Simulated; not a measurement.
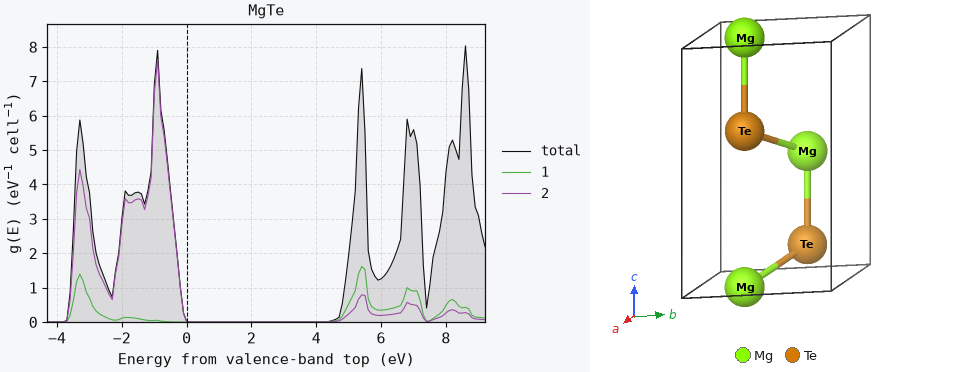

Density of states, beside the structure. Energies are counted from the top of the valence band. The partial curves are projected on Löwdin-orthogonalised atomic shells; they sum to less than the total at higher energies, where shells without a projector contribute.

The material is MgTe, space group P6_3mc, 4 atoms in the cell, wurtzite type.

Computed with an electronic-structure code: DFT HSE06 form with exact-exchange fraction 0.35, screening 0.1 1/A, scalar-relativistic, plane waves, PAW, no spin polarisation, 4×4×2 k mesh.

**The numbered curves are projections. Which is which? The candidates: Mg, Te.**

1 is Mg; 2 is Te.

**Is there a gap at the Fermi level, and how wide?**

There is a gap; over the k points computed it is 4.21 eV.

Spin-orbit coupling is left out, which matters for Te. The k mesh is coarse, so the curve is spiky and fine features aren't converged.

The run behind this (4 atoms in its input) took 16 s of wall time on 4 threads of Arm Neoverse V2, with a peak memory of 1.2 GiB. The host was shared, so the time is rough. The program was a development build.
